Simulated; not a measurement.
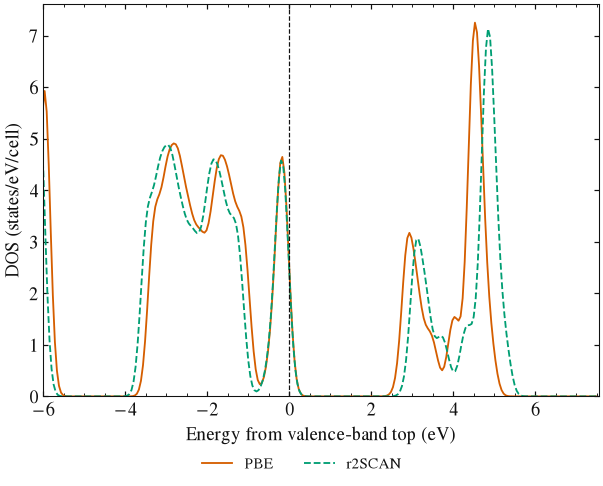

Total densities of states of SnCl₂, space group R3m, 3 atoms in the cell, 3R (MoS2) bulk type, hydrostatic strain +1.5%, by two methods on the same cell. The curves are built from the levels of the k mesh with Gaussians 0.3 eV wide, which also blur the band edges. Each is counted from its own valence-band top.

How do the methods compare?

Answer. PBE gives a gap of 2.63 eV and r2SCAN gives a gap of 2.85 eV.

Settings. PBE: DFT, PBE, plane waves, PAW, no spin polarisation, 8×8×8 k mesh, 420 eV cutoff, Fermi-Dirac smearing of 0.02 eV. r2SCAN: DFT, r2SCAN, plane waves, PAW, no spin polarisation, 8×8×8 k mesh, 500 eV cutoff.

Time and hardware: of two timed runs behind this (inputs of 3 atoms), the shorter needed 6.5 s of wall time and the longer 16 s, on 2 threads (processor not recorded). The program was a development build.
